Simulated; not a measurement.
# Geometry relaxation of B48N48H (part 3 of 3)

Continued. System: B48N48H (defect cell, 97 atoms in the cell). Method: DFT, PBEsol, PAW, plane waves; cutoff 420 eV, 1×1×1 k-mesh, Fermi–Dirac smearing of 0.01 eV.

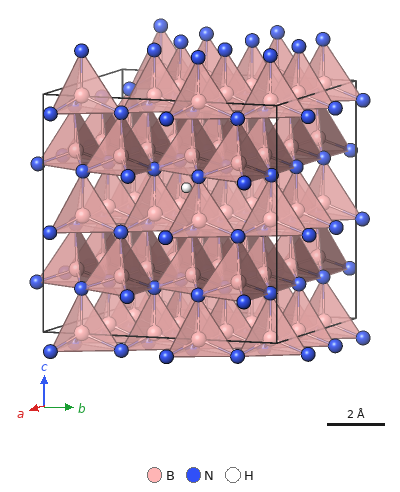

**Figure 1.** The structure as given in the input (polyhedral view of the cell of the calculation, seen slightly off an axis; polyhedra are completed across the faces of the cell).

### Output, continued
```
  k-point 0 ↑: bands = ["-8.8358", "-8.1692", "-8.0859", "-7.9306", "-7.4366", "-7.2858", "-7.2117", "-6.8676", "-6.6900", "-6.5901", ... 80 levels left out ..., "4.3542", "4.3790", "4.4367", "4.4752", "4.5112", "4.5997", "4.7687", "4.8022", "5.0540", "5.1297", "5.2298", "5.3456", "5.5638", "5.5758", "5.7028", "5.7382", "5.7985", "5.9019", "5.9809", "6.0158", "6.0345", "6.0516", "6.0572", "6.1911", "6.2363", "6.2945", "6.3344", "6.3715", "6.4266",
      "6.4415", "6.4789", "6.5109", "6.5320", "6.5782", "6.7143", "6.8149", "6.8557", "7.0543", "7.0871", "7.1206", "7.1447", "7.1921", "7.2183", "7.2359", "7.2522", "7.2868", "7.3082", "7.3228", "7.3491", "7.3825", "7.4566", "7.5161", "7.5304", "7.5521", "7.5794", "7.6013", "7.6607", "7.8443", "7.9111", "8.1183", "8.1615", "8.1897", "8.2167", "8.2333", "8.2967", "8.3120", "8.3349", "8.3582", "8.3711",
      "8.3830", "8.3972", "8.4394", "8.4605", "8.4961", "8.5766", "8.5898", "8.6086", "8.6250", "8.6544", "8.7403", "8.7780", "8.8045", "8.8360", "8.9365", "8.9819", "8.9948", "9.2374", "9.2577", "9.3070", "9.3456", "9.3754", "9.4695", "9.6723", "9.8929", "9.9089", "10.0892", "10.1232", "10.2273", "10.2690", "10.3417", "10.7276", "11.0730", "13.3071", "17.2792", "17.4392", "17.8362", "18.1273", "18.2008", "18.3278",
      "18.4703", "18.5314", "18.5600", "18.6567", "18.6941", "18.7157", "18.7392", "18.8186", "18.8570", "18.9197", "18.9806", "19.0539", "19.0997", "19.1799", "19.2009", "19.2180", "19.2611", "19.2926", "19.4209", "19.4685", "19.5472", "19.6267", "19.6462", "19.7324", "20.0386", "20.0805", "20.1397", "20.1721", "20.1978", "20.2971", "20.3398", "20.3681", "20.4963", "20.5171", "20.5493", "20.6526", "20.7249", "20.7639", "20.8890", "21.0049",
      "21.0388", "21.0952", "21.1976", "21.4007", "21.4880", "21.5192", "21.5398", "21.5486", "21.5631", "21.5881", "21.6999", "21.7396", "21.8022", "21.8251", "21.8784", "21.8966", "21.9250", "21.9397", "21.9486", "21.9796", "22.0041", "22.0250", "22.1190", "22.1458", "22.2058", "22.2534", "22.2942", "22.3560", "22.3873", "22.4285", "22.4778", "22.4958", "22.5505", "22.5693", "22.6000", "22.7479", "22.8152", "22.8389", "22.8911", "22.9281",
      "22.9642", "22.9918", "23.0515", "23.1015", "23.1622", "23.1961", "23.2721", "23.3816", "23.4254", "23.4880", "23.5284"]
  k-point 0 ↓: bands = ["-8.8127", "-8.1393", "-8.0699", "-7.9143", "-7.4144", "-7.2676", "-7.1977", "-6.8496", "-6.6723", "-6.5753", ... 80 levels left out ..., "4.3648", "4.3906", "4.4491", "4.4902", "4.5226", "4.6137", "4.7817", "4.8160", "5.0753", "5.1429", "5.2418", "5.3584", "5.5799", "5.5876", "5.7155", "5.7496", "5.8101", "5.9178", "6.0041", "6.0316", "6.0448", "6.0597", "6.0664", "6.2017", "6.2490", "6.3066", "6.3475", "6.3834", "6.4374",
      "6.4602", "6.4899", "6.5254", "6.5395", "6.5890", "6.7275", "6.8310", "6.8675", "7.0758", "7.1021", "7.1335", "7.1576", "7.2065", "7.2307", "7.2563", "7.2636", "7.2963", "7.3216", "7.3346", "7.3644", "7.3919", "7.4734", "7.5319", "7.5425", "7.5613", "7.5915", "7.6119", "7.6711", "7.8561", "7.9276", "8.1303", "8.1760", "8.2016", "8.2278", "8.2458", "8.3093", "8.3240", "8.3507", "8.3694", "8.3830",
      "8.3952", "8.4049", "8.4489", "8.4716", "8.5079", "8.5923", "8.6025", "8.6210", "8.6357", "8.6662", "8.7507", "8.7890", "8.8161", "8.8485", "8.9465", "8.9922", "9.0067", "9.2474", "9.2691", "9.3189", "9.3574", "9.3869", "9.4800", "9.6833", "9.9063", "9.9190", "10.1027", "10.1341", "10.2387", "10.2824", "10.3527", "10.7394", "11.0839", "14.7720", "17.2876", "17.4742", "17.8486", "18.1365", "18.2119", "18.3405",
      "18.4813", "18.5417", "18.5747", "18.6700", "18.7059", "18.7251", "18.7512", "18.8317", "18.8695", "18.9312", "18.9911", "19.0645", "19.1116", "19.1889", "19.2094", "19.2298", "19.2732", "19.3019", "19.4342", "19.4803", "19.5598", "19.6371", "19.6585", "19.7433", "20.0512", "20.1003", "20.1525", "20.1821", "20.2140", "20.3125", "20.3508", "20.3781", "20.5164", "20.5285", "20.5589", "20.6687", "20.7392", "20.7771", "20.9073", "21.0161",
      "21.0556", "21.1052", "21.2158", "21.4476", "21.5164", "21.5403", "21.5578", "21.5650", "21.5720", "21.5979", "21.7240", "21.7595", "21.8193", "21.8415", "21.8962", "21.9107", "21.9352", "21.9506", "21.9577", "21.9942", "22.0157", "22.0328", "22.1351", "22.1676", "22.2169", "22.2690", "22.3091", "22.3674", "22.3987", "22.4419", "22.4898", "22.5078", "22.5629", "22.5817", "22.6113", "22.7710", "22.8278", "22.8524", "22.9049", "22.9385",
      "22.9749", "23.0064", "23.0639", "23.1141", "23.1750", "23.2078", "23.2854", "23.3983", "23.4357", "23.5071", "23.5423"]
--- Relaxed structure (4 steps of the walk, 4 accepted, 0 SCFs on fresh bases) ---
  F+E_penalty+E_count = -25633.29776173 eV   max|allowed force component| = 1.235e-2 eV/Å
  atoms:
    - { symbol: B, position: [-0.00041013667743293556, 0.16684063540071148, 0.001114735728104506] }
    - { symbol: B, position: [0.9995561026239722, 0.16704715093149702, 0.5007844738898899] }
    - { symbol: B, position: [0.3326475517312428, 0.1668368875798272, 0.001129724219642296] }
    - { symbol: B, position: [0.33266602511881704, 0.16704869181652945, 0.5007848091737157] }
    - { symbol: B, position: [0.16610766845697383, 0.41698264124052, 0.0012739821964702289] }
    - { symbol: B, position: [0.16611740544343992, 0.41683283172602903, 0.5007347421660141] }
    - { symbol: B, position: [-0.00011381513688682416, 0.6672849604799574, 0.0007106616802865682] }
    - { symbol: B, position: [1.0002565622869652, 0.6674970118919664, 0.5002380711929759] }
    - { symbol: B, position: [0.6661108263265487, 0.16652470285907758, 0.0008375201042751374] }
    - { symbol: B, position: [0.6661138228432344, 0.16597359378366203, 0.5003134313301597] }
    - { symbol: B, position: [0.4991725600925611, 0.41684302893658365, 0.0009671521099897596] }
    - { symbol: B, position: [0.5001780825623349, 0.4173368913368879, 0.5004026904817983] }
    - { symbol: B, position: [0.3323636547282018, 0.6672721826160996, 1.0007130862414775] }
    - { symbol: B, position: [0.3320077265566132, 0.6674948544584355, 0.500231142768544] }
    - { symbol: B, position: [0.16612384304977568, 0.9170843434174077, 0.0007803443191651325] }
    - { symbol: B, position: [0.16612088720094945, 0.9173359515755465, 0.5007229390674979] }
    - { symbol: B, position: [0.8330611465171778, 0.41684679219849113, 1.000956705759641] }
    - { symbol: B, position: [0.8319744310415849, 0.41736929709495685, 0.5004227865435352] }
    - { symbol: B, position: [0.666128784517925, 0.6673648296457342, 1.0008946771165095] }
    - { symbol: B, position: [0.6661250101153394, 0.6663575399559988, 0.5003519802099915] }
    - { symbol: B, position: [0.49928417110157663, 0.9171635765455809, 1.0009725003650214] }
    - { symbol: B, position: [0.4993724506449804, 0.9169580790261214, 0.5007172017422629] }
    - { symbol: B, position: [0.8329605767300532, 0.9171582829065549, 1.000969336176475] }
    - { symbol: B, position: [0.8328838936417746, 0.9169553498603432, 0.5007020249003342] }
    - { symbol: B, position: [0.16605032525001484, 0.08369989048449127, 0.2509345316008183] }
    - { symbol: B, position: [0.16606924605535162, 0.08340002881756958, 0.7508515339490349] }
    - { symbol: B, position: [-0.0004863367246504826, 0.3336110444035875, 0.2509175569429393] }
    - { symbol: B, position: [0.0007897170091797124, 0.33289828987580383, 0.7518349686319642] }
    - { symbol: B, position: [0.49929510444847125, 0.08350093644299893, 0.25079194673511956] }
    - { symbol: B, position: [0.49911222458248783, 0.08365613810199571, 0.7508311623805829] }
    - { symbol: B, position: [0.3325961307251532, 0.3335999640216212, 0.25093171360290634] }
    - { symbol: B, position: [0.33130565311114585, 0.3328845866336595, 0.7518520265573861] }
    - { symbol: B, position: [0.1660637023600834, 0.5838028959885178, 0.2505941982547253] }
    - { symbol: B, position: [0.16608025516924083, 0.5836195196909534, 0.7507666424958547] }
    - { symbol: B, position: [-0.00041625711758797057, 0.8338185354460469, 0.25066736541077234] }
    - { symbol: B, position: [0.999518509463162, 0.8338549838940065, 0.7507498847481638] }
    - { symbol: B, position: [0.8328314445174232, 0.08350669580608547, 0.2507807425348446] }
    - { symbol: B, position: [0.8330317032519649, 0.08365990157429096, 0.7508263073515773] }
    - { symbol: B, position: [0.6660469040928845, 0.3329102309158805, 0.24954992944119667] }
    - { symbol: B, position: [0.6660691771453772, 0.33240620421109246, 0.7524140457882657] }
    - { symbol: B, position: [0.498733177940649, 0.5840493177867979, 0.2494821626149146] }
    - { symbol: B, position: [0.4981952274196351, 0.5843136001509776, 0.7523520850492255] }
    - { symbol: B, position: [0.33256385674910427, 0.8338161128206503, 0.25067640139310754] }
    - { symbol: B, position: [0.3326374210957458, 0.833850282301501, 0.7507641272157847] }
    - { symbol: B, position: [0.8334042429509217, 0.5840476557288732, 0.24948370609624046] }
    - { symbol: B, position: [0.83396685011593, 0.5843333916515134, 0.7523714769958049] }
    - { symbol: B, position: [0.6660626855890344, 0.8338421191582378, 0.25079118981662557] }
    - { symbol: B, position: [0.6660791812701418, 0.8353143171969672, 0.7517543434606351] }
    - { symbol: N, position: [-0.0005116723118402588, 0.16693371932785028, 0.18811889025265885] }
    - { symbol: N, position: [-0.0002790297297675512, 0.16684256631958347, 0.6881551479858565] }
    - { symbol: N, position: [0.33274062247041025, 0.16693249548118014, 0.18813817313001255] }
    - { symbol: N, position: [0.33253595132187236, 0.1668494743097319, 0.6881639169246064] }
    - { symbol: N, position: [0.16611051143589328, 0.4171246520727643, 0.1881393317788625] }
    - { symbol: N, position: [0.16610142331846248, 0.41690402125422626, 0.688206636123413] }
    - { symbol: N, position: [-5.728831796643525e-5, 0.6673366568789121, 0.1872373948675774] }
    - { symbol: N, position: [0.9997038264302641, 0.6671809656920501, 0.6879598823359326] }
    - { symbol: N, position: [0.6661164773464071, 0.16639723697452646, 0.1873717019132862] }
    - { symbol: N, position: [0.6661278264728184, 0.16670407838850554, 0.6880641765087128] }
    - { symbol: N, position: [0.49928122575609796, 0.4169170443935147, 0.18760014975379988] }
    - { symbol: N, position: [0.4976035528006142, 0.41605111326433, 0.6900706898247608] }
    - { symbol: N, position: [0.33231241207464296, 0.6673288487000336, 0.18725829074177908] }
    - { symbol: N, position: [0.33257221733609615, 0.6671754080292296, 0.6879676852319221] }
    - { symbol: N, position: [0.16612268118171972, 0.9171716865055815, 0.18793637579904404] }
    - { symbol: N, position: [0.16612925244674145, 0.9170260138388068, 0.6879738030227827] }
    - { symbol: N, position: [0.832930651175718, 0.4169207663348796, 0.18759431411754152] }
    - { symbol: N, position: [0.8346621716236856, 0.4160342001445631, 0.6901204079246758] }
    - { symbol: N, position: [0.6661193316082425, 0.667219125976571, 0.18752012851214295] }
    - { symbol: N, position: [0.6661630307979284, 0.6690143340003788, 0.6900511302518738] }
    - { symbol: N, position: [0.49929127792327765, 0.917014749135006, 0.1879981811740858] }
    - { symbol: N, position: [0.49928335883440905, 0.9172546890220918, 0.6880742521420752] }
    - { symbol: N, position: [0.8329504581061222, 0.9170154976808613, 0.18799059589572606] }
    - { symbol: N, position: [0.8329766683063566, 0.9172630022090391, 0.6880656845423001] }
    - { symbol: N, position: [0.16603345407402123, 0.08370213210336691, 0.4380773771079167] }
    - { symbol: N, position: [0.16604859818145237, 0.0835571458645893, 0.9381070255748791] }
    - { symbol: N, position: [-0.00014569595148046345, 0.3334019582260609, 0.437852369818488] }
    - { symbol: N, position: [-0.00018600621594445433, 0.3334009767880787, 0.9385881991442616] }
    - { symbol: N, position: [0.49912270733668984, 0.08330184501202557, 0.43801831131818303] }
    - { symbol: N, position: [0.49922713427287974, 0.0836524903458094, 0.9380072565551179] }
    - { symbol: N, position: [0.3322313983444284, 0.33335958976806057, 0.43788961030909335] }
    - { symbol: N, position: [0.33226107361154555, 0.33338610188957946, 0.9385928212682192] }
    - { symbol: N, position: [0.16608050822287884, 0.5837821441456192, 0.437892580283269] }
    - { symbol: N, position: [0.16605930566201954, 0.5836077181602459, 0.9378225970305689] }
    - { symbol: N, position: [0.9997352413724966, 0.8339748806772964, 0.4379105555305397] }
    - { symbol: N, position: [0.9994500402731715, 0.8337768935361305, 0.9378783098223038] }
    - { symbol: N, position: [0.8329757336239467, 0.08331596705011214, 0.43800035235075635] }
    - { symbol: N, position: [0.8328660081568695, 0.08365247088687135, 0.9380044421408286] }
    - { symbol: N, position: [0.6659981294066627, 0.3304873770051704, 0.4350481117755683] }
    - { symbol: N, position: [0.6660468133088183, 0.33335494909087965, 0.938494055894172] }
    - { symbol: N, position: [0.4963807850158225, 0.5852291992811723, 0.4350095249001499] }
    - { symbol: N, position: [0.49911969507307385, 0.5838231943651002, 0.9384240244813631] }
    - { symbol: N, position: [0.33238653984104044, 0.8339855776569233, 0.4379192305850669] }
    - { symbol: N, position: [0.3326660147706788, 0.8337704039360324, 0.9378915606953199] }
    - { symbol: N, position: [0.8357425227562888, 0.5852611175480252, 0.4350032272899586] }
    - { symbol: N, position: [0.833007101506214, 0.5838410721928878, 0.938435633999589] }
    - { symbol: N, position: [0.6660662361388474, 0.8342429313580052, 0.43776868567125904] }
    - { symbol: N, position: [0.6660528651317951, 0.8342361891585662, 0.9384739769066217] }
    - { symbol: H, position: [0.6661724796889946, 0.500347577630534, 0.574629450238814] }
--- Löwdin populations: 97 sites ---
  site symbol       q [e]    m [muB]
     0      B      2.6969     0.0007
     1      B      2.6965    -0.0000
     2      B      2.6969     0.0008
     3      B      2.6964    -0.0000
     4      B      2.6970     0.0013
     5      B      2.6963    -0.0007
     6      B      2.6970     0.0009
     7      B      2.6981     0.0010
     8      B      2.6970     0.0008
     9      B      2.6975     0.0007
    10      B      2.6959     0.0005
    11      B      2.7285     0.0109
    12      B      2.6971     0.0010
    13      B      2.6979     0.0005
    14      B      2.6966     0.0000
    15      B      2.6976     0.0010
    16      B      2.6958     0.0004
    17      B      2.7283     0.0097
    18      B      2.6958     0.0004
    19      B      2.7286     0.0103
    20      B      2.6967     0.0005
    21      B      2.6970    -0.0000
    22      B      2.6967     0.0005
    23      B      2.6969     0.0001
    24      B      2.6964     0.0000
    25      B      2.6971     0.0006
    26      B      2.6962    -0.0002
    27      B      2.7012     0.0179
    28      B      2.6961     0.0002
    29      B      2.6971     0.0008
    30      B      2.6961    -0.0000
    31      B      2.7014     0.0185
    32      B      2.6957     0.0003
    33      B      2.6970     0.0008
    34      B      2.6961     0.0002
    35      B      2.6968     0.0005
    36      B      2.6961     0.0002
    37      B      2.6971     0.0007
    38      B      2.6972     0.0017
    39      B      2.7039     0.0060
    40      B      2.6972     0.0018
    41      B      2.7038     0.0059
    42      B      2.6962     0.0001
    43      B      2.6968     0.0004
    44      B      2.6972     0.0019
    45      B      2.7038     0.0060
    46      B      2.6962    -0.0001
    47      B      2.7009     0.0178
    48      N      5.2753     0.0005
    49      N      5.2751    -0.0000
    50      N      5.2752     0.0002
    51      N      5.2751    -0.0002
    52      N      5.2751     0.0008
    53      N      5.2748    -0.0001
    54      N      5.2749     0.0037
    55      N      5.2753     0.0028
    56      N      5.2751     0.0039
    57      N      5.2754     0.0028
    58      N      5.2764     0.0009
    59      N      5.2741     0.0291
    60      N      5.2748     0.0035
    61      N      5.2751     0.0028
    62      N      5.2751    -0.0001
    63      N      5.2752     0.0003
    64      N      5.2764     0.0011
    65      N      5.2739     0.0295
    66      N      5.2763     0.0010
    67      N      5.2740     0.0292
    68      N      5.2751     0.0003
    69      N      5.2751     0.0000
    70      N      5.2751     0.0004
    71      N      5.2751    -0.0001
    72      N      5.2748     0.0002
    73      N      5.2754    -0.0000
    74      N      5.2768     0.0204
    75      N      5.2746     0.0021
    76      N      5.2748     0.0011
    77      N      5.2756     0.0000
    78      N      5.2769     0.0191
    79      N      5.2745     0.0021
    80      N      5.2747     0.0022
    81      N      5.2757     0.0002
    82      N      5.2750     0.0007
    83      N      5.2756     0.0001
    84      N      5.2748     0.0010
    85      N      5.2756    -0.0000
    86      N      5.2752     0.0535
    87      N      5.2749    -0.0003
    88      N      5.2751     0.0533
    89      N      5.2749    -0.0003
    90      N      5.2751     0.0014
    91      N      5.2756     0.0001
    92      N      5.2752     0.0531
    93      N      5.2749    -0.0003
    94      N      5.2773     0.0194
    95      N      5.2746     0.0025
    96      H      0.8561     0.5073
  spilling = 0.003534 (of n_electrons = 385.000000)
```

### Results in brief

- outcome: converged
- electrons treated: 385
- free energy: −25633.2978 eV
- Fermi energy: 14.040 eV
- net moment of the cell: 1.00 μB
- largest force (length of the vector) at the end: 0.014 eV/Å
- wall time: 22 s (CPU time 2.6 min)
- peak memory: 2 GiB

### Notes

The k-point mesh may be coarse for a cell of this size, so the results may not be converged.
